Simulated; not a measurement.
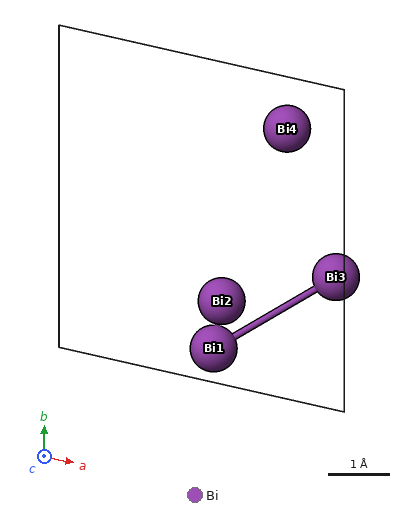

Starting structure of solid Bi (built on the random type) (coarse preliminary run). Style: ball-and-stick. Shown: the cell of the calculation, reduced to other axes, along the c axis. Lengths and directions refer to the drawn axes.

Case: random cell without symmetry.

All numbers below come from an electronic-structure code, DFT PBE, scalar-relativistic, plane waves, PAW.

The input:
```yaml
crystal:
  lattice:
    - [4.8916369023, 0.0, 0.0]
    - [-1.1362575529, 5.1765156341, 0.0]
    - [-2.5949239716, -4.8093292969, 6.3469423453]
  atoms:
    - { symbol: Bi, position: [0.7018534524, 0.1384837956, 0.2437484344] }
    - { symbol: Bi, position: [0.3834323512, 0.6955849585, 0.9534098444] }
    - { symbol: Bi, position: [0.3199591531, 0.8777620604, 0.2906152007] }
    - { symbol: Bi, position: [0.7524385608, 0.7129092663, 0.5518566334] }
basis:
  ecutwfc: 420
kpoints:
  mp_grid: { grid: [4, 4, 4] }
hamiltonian:
  xc: pbe
scf:
  occupations: { method: gaussian, width: 0.1 }
  lower_state_search: "off"
output:
  forces: true
  stress: true
  eigenvalues: true
relax:
  adjacent_minimum: "off"
  f_tol: 0.04
  max_steps: 70
  cell: { stress_tol: 0.4 }
```

### What does the optimiser find from here?

The largest move relative to the cell is that of Bi1, 1.09 Å roughly along [−2 −3 0]. Cell: a 4.892 → 4.922 Å (+0.6 %), b 5.300 → 4.576 Å (−13.7 %), c 6.463 → 6.787 Å (+5.0 %), α 91.0° → 89.9°, β 100.3° → 110.8°, γ 102.4° → 90.1°. Volume −11.1 %. Near-neighbour distances that change, for instance: Bi1–Bi2 2.071 → 3.730 Å, Bi1–Bi3 2.332 → 3.724 Å, Bi1–Bi3 (another image) 4.161 → 3.091 Å, Bi2–Bi4 3.852 → 3.090 Å. New near contacts form: Bi1–Bi3 (another periodic image) (4.16 → 3.09 Å), Bi2–Bi4 (3.85 → 3.09 Å), Bi2–Bi4 (4.16 → 3.09 Å). Near contacts open: Bi1–Bi2 (2.07 → 3.73 Å), Bi1–Bi3 (2.33 → 3.72 Å). The space group, which depends on the tolerance, stays P1 (No. 1). Over 17 accepted moves (20 points after the start) the energy falls by 3317 meV per atom. Largest force component: 29 eV/Å at the start, 0.023 eV/Å at the end. The pressure goes from 35.14 to 0.02 GPa. The line search rejected the trial steps at points 12, 18 of the run, counted from 0. At 1 point the geometry stayed and the basis and grid were re-selected for the new cell (energy shift of 0.3 meV per atom at most each time).

The structure at the end:

```
Bi
1.0
     4.86806    0.57017    0.45068
    -0.52741    4.54322   -0.15014
    -2.55823   -4.70221    6.23517
Bi
4
Direct
  0.81467 0.31122 0.22075
  0.26509 0.43983 0.83767
  0.26417 0.89053 0.29875
  0.81376 0.78317 0.68246
```

The end point in the same view:

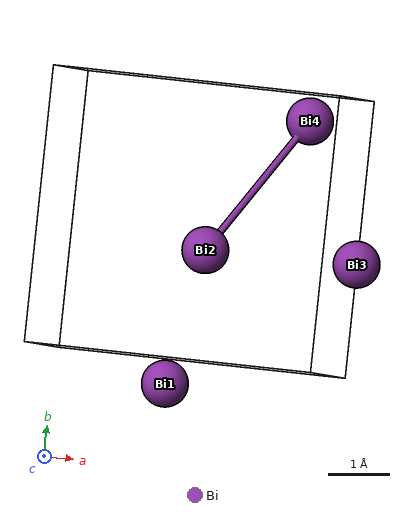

The PBE cell relaxation behind this (4 atoms in its input) took 85 s on 4 threads (processor not recorded). The program was a development build.
